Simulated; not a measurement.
Al$_{10}$Cu$_{9}$

Input

```
crystal:
  lattice:
    - [-2.027738, -5.862907, 0.034093]
    - [-2.044742, 2.011818, 5.52546]
    - [-4.20748, 3.884719, -5.617666]
  atoms:
    - { symbol: Al, position: [0.4959258255, 0.496604222, 0.9982564401] }
    - { symbol: Al, position: [0.0042584706, 0.0014955506, 0.5036898672] }
    - { symbol: Al, position: [0.2025637536, 0.4973984478, 0.6546567834] }
    - { symbol: Al, position: [0.6850469516, 0.003436706, 0.1510618613] }
    - { symbol: Al, position: [0.8153270218, 0.4980986274, 0.3497363489] }
    - { symbol: Al, position: [0.3184423186, 0.007571854, 0.8361439865] }
    - { symbol: Al, position: [0.7974584306, 0.560830982, 0.8086081674] }
    - { symbol: Al, position: [0.3125761077, 0.071910595, 0.3204979367] }
    - { symbol: Al, position: [0.1897352884, 0.4283145493, 0.1923861435] }
    - { symbol: Al, position: [0.6786768107, 0.9357801089, 0.6915790483] }
    - { symbol: Cu, position: [0.5026847487, 0.4983467693, 0.5005199112] }
    - { symbol: Cu, position: [0.0015324273, 0.9985577017, 0.997760287] }
    - { symbol: Cu, position: [0.7545261921, 0.2674155359, 0.9905738926] }
    - { symbol: Cu, position: [0.2509403932, 0.7622389916, 0.4888034969] }
    - { symbol: Cu, position: [0.2481064273, 0.7403242526, 0.0066374371] }
    - { symbol: Cu, position: [0.7487428068, 0.2342741766, 0.5119135481] }
    - { symbol: Cu, position: [0.0558100279, 0.2773024164, 0.8290415569] }
    - { symbol: Cu, position: [0.5611438271, 0.777959512, 0.3308622661] }
    - { symbol: Cu, position: [0.9408908562, 0.7251881352, 0.1698016548] }
basis:
  ecutwfc: 500
kpoints:
  mp_grid: { grid: [6, 6, 5] }
hamiltonian:
  xc: r2scan
scf:
  occupations: { method: gaussian, width: 0.1 }
  n_extra_bands: 9
output:
  forces: true
  stress: true
  eigenvalues: true
  populations: true
  dos:
    method: { smearing: { sigma: 0.1, scheme: gaussian } }
    projected: true
    de: 0.02
  write_density: true
  write_potential: true
  elf: true
  volumetric_format: npy
```

Run with:

```sh
dft run input.yaml --threads 4 --pin off --max-ram 9216MiB --backend cpu --events-out ev --progress --plain --runs-dir out
```

Below, planes, directions and counts refer to the conventional cell (a = 6.20 Å, b = 6.23 Å, c = 8.02 Å, α = 107.02°, β = 106.86°, γ = 101.14°).

Space group P1; a generated structure, not necessarily the stable one; computed without spin polarisation.

Theory: DFT r2SCAN, scalar-relativistic, plane waves, PAW.

### Predict the valence pseudo-density and electron localisation function between the atoms.

Al–Cu (2.34 Å): ρ at the midpoint is about 0.39 e/Å³; the ELF peaks at about 0.65 between the atoms.
Cu–Cu (2.43 Å): the density is about 0.35 e/Å³ at the midpoint; the ELF is about 0.25 at the midpoint; no localised pair shows between them.
Cu–Cu (2.48 Å): ρ is about 0.33 e/Å³ halfway; the ELF is about 0.25 at the midpoint (no localised pair shows between them).

### Metal or insulator at this level of theory?

It has no gap at the Fermi level at this level of theory.

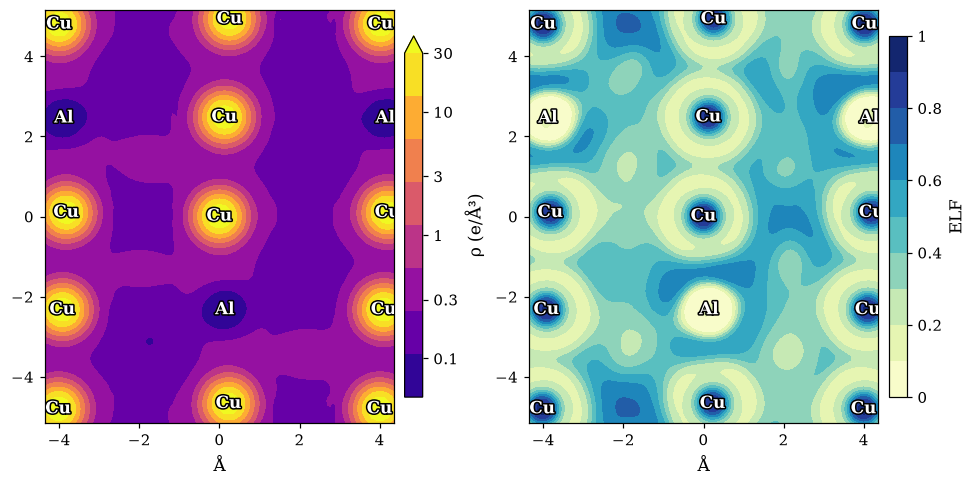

Computed valence pseudo-density and electron localisation function on the (110) plane of the conventional cell, in this order. 

The density is the valence pseudo-density of a PAW calculation; it isn't the true density close to the nuclei.

Cost: a run of the r2SCAN single point behind this (19 atoms in its input) took 4.1 min of wall time on 4 threads of Intel Xeon Platinum 8488C (Sapphire Rapids), with a peak memory of 3 GiB. The host was shared with other jobs. The program was a development build.
